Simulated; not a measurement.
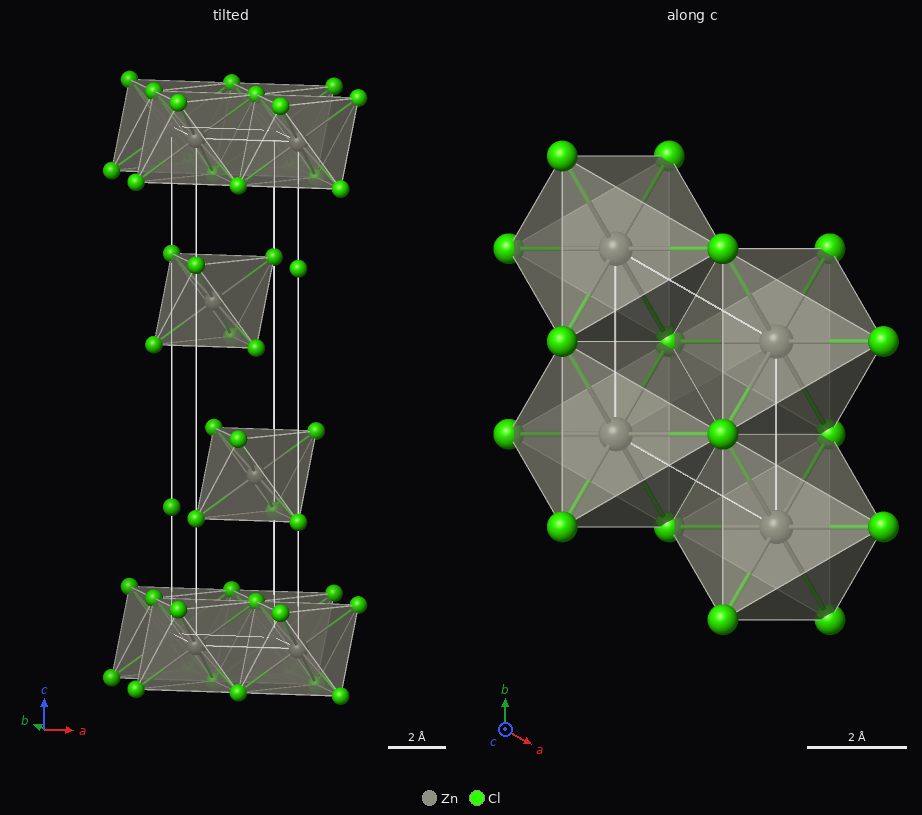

Shown here is a polyhedral view of the crystal, taken slightly off an axis and along the c axis. One conventional unit cell is framed, with atoms on its boundary repeated. Some neighbours outside the box are added. Cell: a = 3.77 Å, b = 3.77 Å, c = 18.00 Å, α = 90.00°, β = 90.00°, γ = 120.00°.

Provenance: a generated cell, made by putting these elements into a known structure type (the compound may or may not exist in this form); not relaxed. It was the input of a calculation with the program.

Question: What can be read from this drawing?

Answer: The material is ZnCl$_{2}$. The lattice is rhombohedral (trigonal R) and the space group R-3m (No. 166). The arrangement is known as cadmium chloride (CdCl₂) type. The cell comprises 3 formula units: 3 Zn, 6 Cl. The polyhedra are ZnCl6 octahedra; they share edges. Around each Zn lie six Cl in an octahedral arrangement at about 2.6 Å. Cl is surrounded by three Zn in a trigonal pyramidal arrangement at about 2.6 Å.

Theory: DFT, PAW plane waves, PBE. Numerical settings: a cutoff energy of 420 eV, k-points about 0.26 Å⁻¹ apart, Fermi-Dirac smearing of 0.076 eV, no spin polarisation.

Question: Is it conducting or gapped at this level?

Answer: An insulator at this level, with a gap of 3.14 eV on the k-mesh.

Question: How charged are the atoms, by the Bader scheme?

Answer: Zn +1.13 e; Cl -0.57 e.

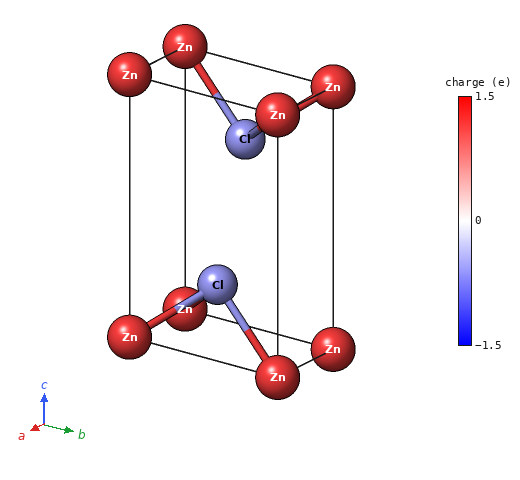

The atoms coloured by those charges. The run's cell of 3 atoms is drawn, so axes and origin can differ from the first picture.

Question: Is the structure relaxed at this level of theory?

Answer: No. The largest force is 1.18 eV/Å, on Cl. The pressure is -6.0 GPa, so the cell would contract.

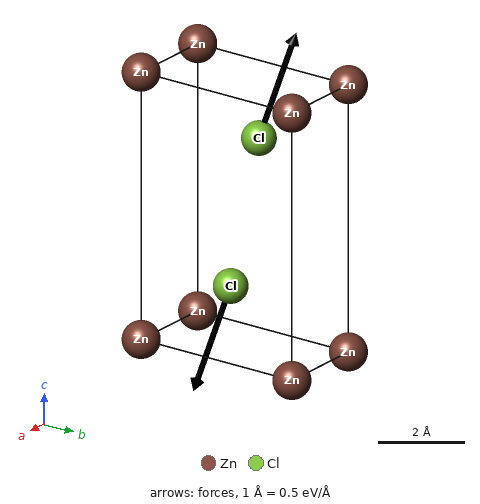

The forces as arrows. The run's cell of 3 atoms is drawn, so axes and origin can differ from the first picture.

The run behind this (3 atoms in its input) took 27 s on one thread (processor not recorded). The program was a development build.
